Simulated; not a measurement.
Consider SnCl2.

The calculation's input:

```
crystal:
  lattice:
    - [2.0039345236, 1.1569721366, 6.2438452305]
    - [-2.0039345236, 1.1569721366, 6.2438452305]
    - [0.0, -2.3139442733, 6.2438452305]
  atoms:
    - { symbol: Sn, position: [8.28249e-05, 8.28249e-05, 8.28249e-05] }
    - { symbol: Cl, position: [0.4241129274, 0.4241129274, 0.4241129274] }
    - { symbol: Cl, position: [0.2424709143, 0.2424709143, 0.2424709143] }
kpoints:
  mp_grid: { grid: [6, 6, 6] }
hamiltonian:
  xc: pbe
scf:
  occupations: { method: fixed }
  n_extra_bands: 4
output:
  forces: true
  stress: true
  eigenvalues: true
  write_density: true
  write_potential: true
  elf: true
  volumetric_format: npy
```

Run with:

```sh
dft run input.yaml --threads 4 --pin off --max-ram 3686MiB --backend cpu --events-out ev --progress --plain --runs-dir out
```

Below, planes, directions and counts refer to the conventional cell (a = 4.01 Å, b = 4.01 Å, c = 18.73 Å, α = 90.00°, β = 90.00°, γ = 120.00°).

Space group R3m; started from the 3R (MoS2) bulk prototype, which need not be the ambient phase.

Method: DFT, PBE, plane waves, PAW.

Predict the valence pseudo-density and electron localisation function between the atoms.

Sn–Cl (2.87 Å): the density is about 0.23 e/Å³ at the midpoint; the ELF peaks at about 0.85 in the valence shell of Cl, 0.8 Å from its nucleus, and drops to about 0.25 between the two atoms; no localised pair shows between them.

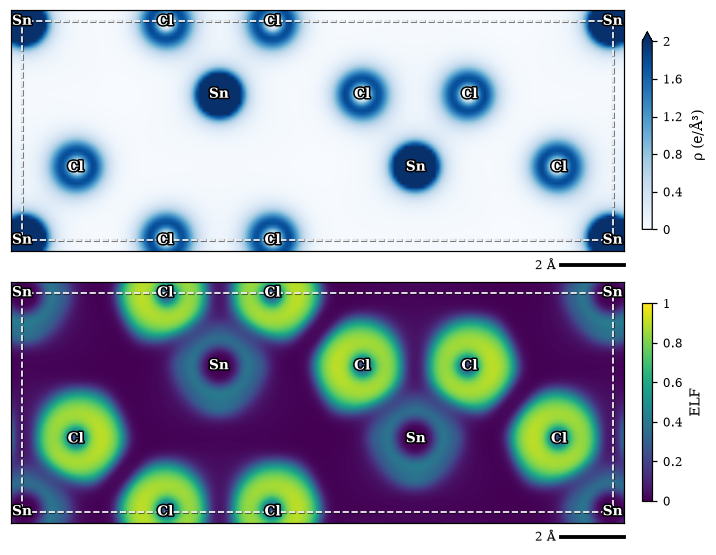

Computed valence pseudo-density and electron localisation function on the (110) plane of the conventional cell, in this order. 

Timing: the PBE single point behind this (3 atoms in its input) took 3.1 s of wall time on 4 threads of Arm Neoverse N1, with a peak memory of 0.4 GiB. The host was shared, and the program was a development build.
